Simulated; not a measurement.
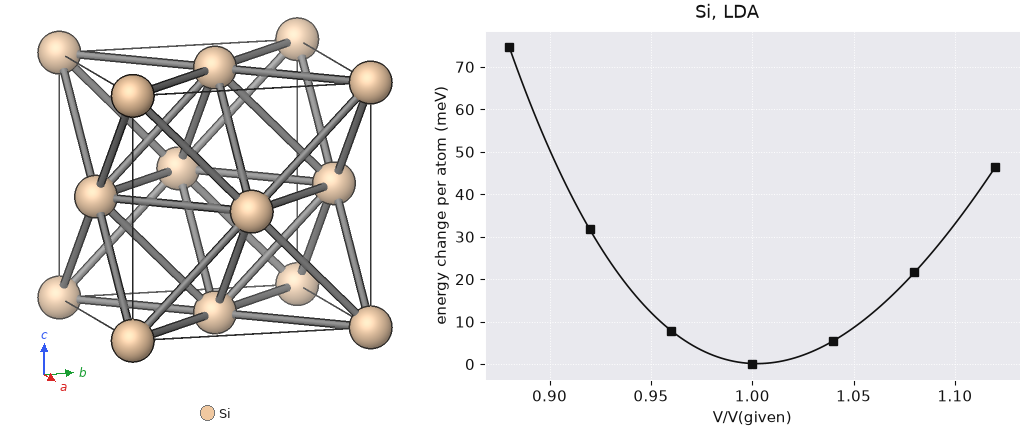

The plot gives the computed energy change per atom against V/V(given) for Si, space group Fm-3m (No. 225). The conventional cell is drawn beside the plot.

The given structure:
```cif
data_structure
_symmetry_space_group_name_H-M 'P 1'
_symmetry_Int_Tables_number 1
_cell_length_a 2.6975
_cell_length_b 2.6975
_cell_length_c 2.6975
_cell_angle_alpha 60.000
_cell_angle_beta 60.000
_cell_angle_gamma 60.000
_cell_volume 13.88
loop_
_atom_site_label
_atom_site_type_symbol
_atom_site_fract_x
_atom_site_fract_y
_atom_site_fract_z
_atom_site_occupancy
Si1 Si 0.00000 0.00000 0.00000 1
```

Method: plane-wave DFT, scalar-relativistic PAW made under PBE with cores redone for the functional, no dispersion; the given relaxed cell is scaled uniformly, energy at zero smearing counts from the unscaled cell, pressure at the given Fermi-Dirac smearing is positive in compression. Level: LDA, no spin polarisation.

```tsv
setting	value
wave cutoff	420 eV
smearing width	0.1 eV
k mesh	16×16×16
```

V(given) is 13.88 Å³/atom.

From this curve and the settings, what does the calculation give for the pressure at the same points?

The pressure falls from 15.56 GPa at V/V(given) 0.88 to −8.02 GPa at 1.12, and changes sign near 1.00.

```tsv
V/V(given)	pressure (GPa)
0.88	15.56
0.92	9.49
0.96	4.47
1.00	0.31
1.04	-3.10
1.08	-5.84
1.12	-8.02
```

Run times: 7 timed runs behind this needed 0.43 to 0.63 s of wall time each (median 0.45 s), on 2 threads of Arm Neoverse V2. The hosts were shared, so the times are rough. The program was a development build.
